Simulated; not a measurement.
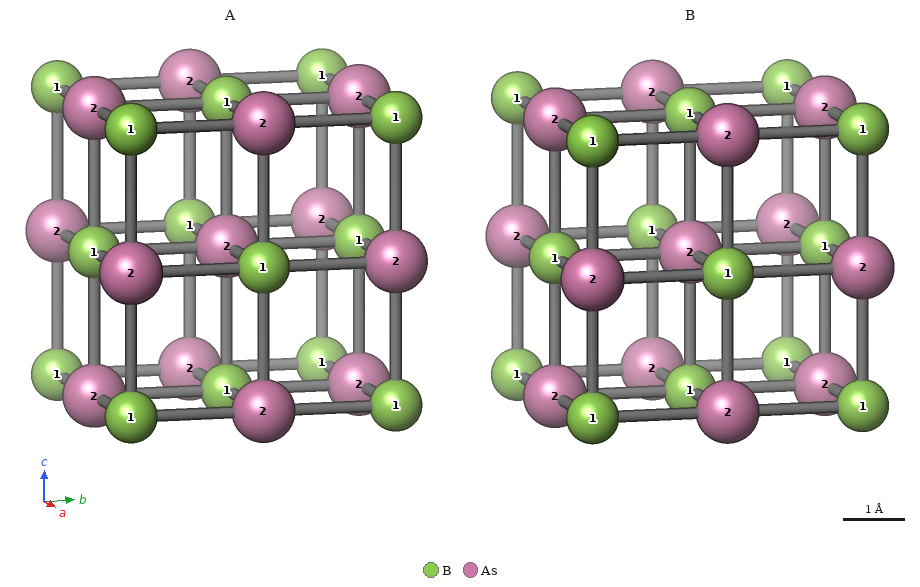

Two geometries of a crystal of BAs (a generated structure, set up in Fm-3m): one is the relaxed structure, the other was perturbed away from it. Style: ball-and-stick. Shown: the conventional cell (4 times the calculation's cell), slightly off an axis. Lengths and directions refer to the drawn axes.

These are results of an electronic-structure code, DFT, PBE, PAW with the program's default frozen-core files, scalar-relativistic, not measurements. Set-up: plane-wave cutoff 420 eV; k-point mesh 14 × 14 × 14; occupations fermi dirac; smearing width 0.05 eV; no spin polarisation.

Q: Which is the distorted one, and what does the distortion cost?

A: Structure A is the perturbed one. The cell is strained by +4.0 % along c and −1.9 % across it (volume 0.0 %), the atoms keeping their fractional coordinates. No relaxation follows. Energy change: +7.4 meV per atom. The pressure goes from 0.0 to 0.9 GPa. The principal stresses (compression positive) are −3.1 GPa along c and 2.8 GPa across it. All forces vanish by symmetry. Some distances before and after: As–B 2.307 → 2.262 to 2.399 Å. The space group (tolerance 0.01 Å) goes from Fm-3m (No. 225) to I4/mmm (No. 139).

Time and hardware: of two timed runs behind this (inputs of 2 atoms), the shorter took 4.2 s of wall time and the longer 9.8 s, on one thread (processor not recorded). The program was a development build.
